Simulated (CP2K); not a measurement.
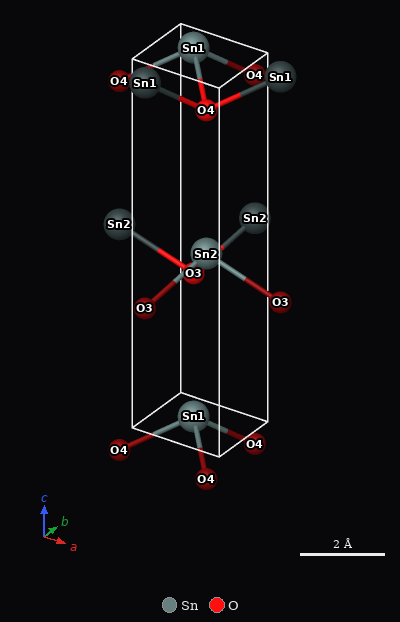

**Figure 1.** The structure (ball-and-stick view of the cell of the calculation, seen slightly off an axis; neighbours outside the cell are drawn fainter; atoms are numbered from 1 in the order of the input). Near neighbours in the crystal (not all of them lie inside the picture): Sn has 3 O at 2.16 Å; O has 3 Sn at 2.16 Å.

Single-point calculation, with input and output: SnO

- system: SnO (P6₃mc, 4 atoms in the cell)
- method: with the settings of its input (CP2K 2026.2)

The structure was built on a prototype by a generator. Some settings of this run were made unusual or wrong on purpose. The geometry comes from this level: r2SCAN.

### Input
```
&GLOBAL
 PROJECT run
 RUN_TYPE ENERGY_FORCE
 PRINT_LEVEL LOW
&END GLOBAL
&FORCE_EVAL
 METHOD QS
 STRESS_TENSOR ANALYTICAL
 &DFT
  BASIS_SET_FILE_NAME BASIS_MOLOPT
  POTENTIAL_FILE_NAME GTH_POTENTIALS
  &QS
   EXTRAPOLATION USE_GUESS
  &END QS
  &MGRID
   CUTOFF 500
   REL_CUTOFF 50
  &END MGRID
  &XC
   &XC_FUNCTIONAL PBE
   &END XC_FUNCTIONAL
  &END XC
  &KPOINTS
   SCHEME MONKHORST-PACK 5 5 3
   SYMMETRY F
   FULL_GRID F
  &END KPOINTS
  &SCF
   ADDED_MOS 10
   EPS_SCF 1e-2
   MAX_SCF 80
   &DIAGONALIZATION
   &END DIAGONALIZATION
   &MIXING
    METHOD BROYDEN_MIXING
    ALPHA 0.3
   &END MIXING
   &SMEAR
    METHOD FERMI_DIRAC
    ELECTRONIC_TEMPERATURE [K] 232
   &END SMEAR
   &PRINT
    &ITERATION_INFO
    &END ITERATION_INFO
   &END PRINT
  &END SCF
  &PRINT
   &BAND_STRUCTURE
    FILE_NAME bands.bs
    ADDED_MOS 6
    &KPOINT_SET
     UNITS B_VECTOR
     SPECIAL_POINT 0.00000000 0.00000000 0.00000000
     NPOINTS 0
    &END KPOINT_SET
    &KPOINT_SET
     UNITS B_VECTOR
     SPECIAL_POINT 0.50000000 0.00000000 0.00000000
     NPOINTS 0
    &END KPOINT_SET
    &KPOINT_SET
     UNITS B_VECTOR
     SPECIAL_POINT 0.33333333 0.33333333 0.00000000
     NPOINTS 0
    &END KPOINT_SET
    &KPOINT_SET
     UNITS B_VECTOR
     SPECIAL_POINT 0.00000000 0.00000000 0.50000000
     NPOINTS 0
    &END KPOINT_SET
    &KPOINT_SET
     UNITS B_VECTOR
     SPECIAL_POINT 0.50000000 0.00000000 0.50000000
     NPOINTS 0
    &END KPOINT_SET
    &KPOINT_SET
     UNITS B_VECTOR
     SPECIAL_POINT 0.33333333 0.33333333 0.50000000
     NPOINTS 0
    &END KPOINT_SET
    &KPOINT_SET
     UNITS B_VECTOR
     SPECIAL_POINT 0.29166700 0.35416700 0.00000000
     NPOINTS 0
    &END KPOINT_SET
   &END BAND_STRUCTURE
  &END PRINT
 &END DFT
 &SUBSYS
  &CELL
   A 3.29815633 0.00000000 0.00000000
   B -1.64907817 2.85628717 0.00000000
   C 0.00000000 -0.00000000 9.21637011
  &END CELL
  &COORD
   SCALED
   Sn 0.33333333 0.66666667 -0.00663747
   Sn 0.66666667 0.33333333 0.49336253
   O 0.33333333 0.66666667 0.38163747
   O 0.66666667 0.33333333 0.88163747
  &END COORD
  &KIND Sn
   BASIS_SET DZVP-MOLOPT-SR-GTH
   POTENTIAL GTH-PBE
  &END KIND
  &KIND O
   BASIS_SET DZVP-MOLOPT-SR-GTH
   POTENTIAL GTH-PBE
  &END KIND
 &END SUBSYS
 &PRINT
  &STRESS_TENSOR
  &END STRESS_TENSOR
  &FORCES
  &END FORCES
 &END PRINT
&END FORCE_EVAL
```

Command:
```bash
cp2k.psmp -i run.inp
```

### The program's output
```
txsq1i

 CP2K| version string:                                       CP2K version 2026.2
 CP2K|            -lib tblite libvori libbqb
 CP2K| Input file name                                                   run.inp

 GLOBAL| Force Environment number                                              1
 GLOBAL| Cholesky decomposition library                                ScaLAPACK
 GLOBAL| Direct generalized diagonalization requested                          F
 GLOBAL| Matrix multiplication library                                 ScaLAPACK

 GENERATE|  Preliminary Number of Bonds generated:                             0
 GENERATE|  Achieved consistency in connectivity generation.

 *******************************************************************************
 *******************************************************************************
 **                                                                           **
 **     #####                         ##              ##                      **
 **    ##   ##            ##          ##              ##                      **
 **   ##     ##                       ##            ######                    **
 **   ##     ##  ##   ##  ##   #####  ##  ##   ####   ##    #####    #####    **
 **   ##     ##  ##   ##  ##  ##      ## ##   ##      ##   ##   ##  ##   ##   **
 **   ##  ## ##  ##   ##  ##  ##      ####     ###    ##   ######   ######    **
 **    ##  ###   ##   ##  ##  ##      ## ##      ##   ##   ##       ##        **
 **     #######   #####   ##   #####  ##  ##  ####    ##    #####   ##        **
 **           ##                                                    ##        **
 **                                                                           **
 **                                                ... make the atoms dance   **
 **                                                                           **
 **                      J. Chem. Phys. 152, 194103 (2020)                    **
 **                                                                           **
 *******************************************************************************

 TOTAL NUMBERS AND MAXIMUM NUMBERS

  Total number of            - Atomic kinds:                                   2
                             - Atoms:                                          4
                             - Shell sets:                                     4
                             - Shells:                                        20
                             - Primitive Cartesian functions:                 20
                             - Cartesian basis functions:                     56
                             - Spherical basis functions:                     52

  Maximum angular momentum of- Orbital basis functions:                        2
                             - Local part of the GTH pseudopotential:          2
                             - Non-local part of the GTH pseudopotential:      4

 SCF PARAMETERS         Density guess:                                    ATOMIC
                        --------------------------------------------------------
                        max_scf:                                              80
                        max_scf_history:                                       0
                        max_diis:                                              4
                        --------------------------------------------------------
                        eps_scf:                                        1.00E-02
                        eps_scf_history:                                0.00E+00
                        eps_diis:                                       1.00E-01
                        eps_eigval:                                     1.00E-05
                        --------------------------------------------------------
                        level_shift [a.u.]:                             0.000000
                        added MOs                                        10    0
                        --------------------------------------------------------
                        Mixing method:                            BROYDEN_MIXING
                                                charge density mixing in g-space
                        --------------------------------------------------------
                        Smear method:                                FERMI_DIRAC
                        Electronic temperature [K]:                        232.0
                        Electronic temperature [a.u.]:                  7.35E-04
                        Accuracy threshold:                             1.00E-10
                        --------------------------------------------------------
                        No outer SCF

 Extrapolation method: initial_guess

 Number of electrons:                                                         20
 Number of occupied orbitals:                                                 10
 Number of molecular orbitals:                                                20

 Number of orbital functions:                                                 52
 Number of independent orbital functions:                                     52

 SCF WAVEFUNCTION OPTIMIZATION

  ------------------------------------------------------------------------------
     1 NoMix/Diag. 0.30E+00    0.8     0.54729194       -39.0288791960 -3.90E+01
     2 Broy./Diag. 0.30E+00    1.3     0.37925556       -35.3316923594  3.70E+00
     3 Broy./Diag. 0.30E+00    1.3     0.02160932       -39.3776477910 -4.05E+00
     4 Broy./Diag. 0.30E+00    1.3     0.04770886       -39.0746070972  3.03E-01
     5 Broy./Diag. 0.30E+00    1.3     0.00603054       -38.9825509735  9.21E-02

  *** SCF run converged in     5 steps ***

  Electronic density on regular grids:        -19.9999999982        0.0000000018
  Core density on regular grids:               19.9999999961       -0.0000000039
  Total charge density on r-space grids:       -0.0000000021
  Total charge density g-space grids:          -0.0000000021

  Overlap energy of the core charge distribution:               0.00000001280412
  Self energy of the core charge distribution:                -97.97313041711197
  Core Hamiltonian energy:                                     26.92253686966385
  Hartree energy:                                              41.16330911476815
  Exchange-correlation energy:                                 -9.09526655359379
  Electronic entropic energy:                                  -0.00000000000000
  Fermi energy:                                                 0.12239262535928

  Total energy:                                               -38.98255097346966
  Total energy (extrapolated to T->0):                        -38.98255097346966

 KPOINTS| Band Structure Calculation
 KPOINTS| Number of k-point sets                                               7
 KPOINTS| Number of added MOs/bands                                            6
 KPOINTS| Number of k-points in set    1                                       1
 KPOINTS| In units of b-vector [2pi/Bohr]
 KPOINTS| Special point     1 not specifi     0.000000     0.000000     0.000000
 KPOINTS| Time for k-point line                                            0.005
 KPOINTS| Number of k-points in set    2                                       1
 KPOINTS| In units of b-vector [2pi/Bohr]
 KPOINTS| Special point     1 not specifi     0.500000     0.000000     0.000000
 KPOINTS| Time for k-point line                                            0.005
 KPOINTS| Number of k-points in set    3                                       1
 KPOINTS| In units of b-vector [2pi/Bohr]
 KPOINTS| Special point     1 not specifi     0.333333     0.333333     0.000000
 KPOINTS| Time for k-point line                                            0.005
 KPOINTS| Number of k-points in set    4                                       1
 KPOINTS| In units of b-vector [2pi/Bohr]
 KPOINTS| Special point     1 not specifi     0.000000     0.000000     0.500000
 KPOINTS| Time for k-point line                                            0.005
 KPOINTS| Number of k-points in set    5                                       1
 KPOINTS| In units of b-vector [2pi/Bohr]
 KPOINTS| Special point     1 not specifi     0.500000     0.000000     0.500000
 KPOINTS| Time for k-point line                                            0.005
 KPOINTS| Number of k-points in set    6                                       1
 KPOINTS| In units of b-vector [2pi/Bohr]
 KPOINTS| Special point     1 not specifi     0.333333     0.333333     0.500000
 KPOINTS| Time for k-point line                                            0.005
 KPOINTS| Number of k-points in set    7                                       1
 KPOINTS| In units of b-vector [2pi/Bohr]
 KPOINTS| Special point     1 not specifi     0.291667     0.354167     0.000000
 KPOINTS| Time for k-point line                                            0.005

 ENERGY| Total FORCE_EVAL ( QS ) energy [hartree]            -39.023828324150379

 FORCES| Atomic forces [hartree/bohr]
 FORCES|   Atom     x               y               z               |f|
 FORCES|      1 -4.34644495E-07  2.55411305E-07  1.59413609E-02   1.59413609E-02
 FORCES|      2  4.36398102E-07 -2.57652168E-07  1.59496689E-02   1.59496689E-02
 FORCES|      3 -2.47177798E-07  1.46845991E-07 -1.36198625E-02   1.36198625E-02
 FORCES|      4  2.50488134E-07 -1.47539621E-07 -1.83917378E-02   1.83917378E-02
 FORCES| Sum     5.06394337E-09 -2.93449355E-09 -1.20570497E-04
 FORCES| Total atomic force                                       1.20570497E-04

 STRESS| Analytical stress tensor [bar]
 STRESS|                        x                   y                   z
 STRESS|      x        7.15392858436E+04  -1.99917319594E+01   2.81259765950E-03
 STRESS|      y       -1.99917319594E+01   7.15162049660E+04  -2.89566266432E-03
 STRESS|      z        2.81259765950E-03  -2.89566266432E-03   3.05662829181E+04
 STRESS| 1/3 Trace                                             5.78739245759E+04
 STRESS| Determinant                                           1.56383761658E+14

 STRESS| Eigenvectors and eigenvalues of the analytical stress tensor [bar]
 STRESS|                        1                   2                   3
 STRESS| Eigenvalues   3.05662829181E+04   7.15046618376E+04   7.15508289720E+04
 STRESS|      x          -0.000000068611      0.500029127841      0.866008586165
 STRESS|      y           0.000000070679      0.866008586165     -0.500029127841
 STRESS|      z           1.000000000000     -0.000000026901      0.000000094759
```

### What the run reported

- outcome: converged
- space group (tolerance 0.01 Å): P6₃mc (186)
- electrons treated: 20
- free energy: −1061.8925 eV
- band gap: 1.32 eV
- pressure: 5.79 GPa
- largest force (length of the vector): 0.946 eV/Å
- hardware: 2 threads of Arm Neoverse N1, 24 GiB of memory available, shared host
- wall time: 10 s (CPU time 19 s)
- peak memory: 0.31 GiB

Some settings of this run were drawn to be unusual or wrong. It converged; results that depend on the unusual settings are not reference values.
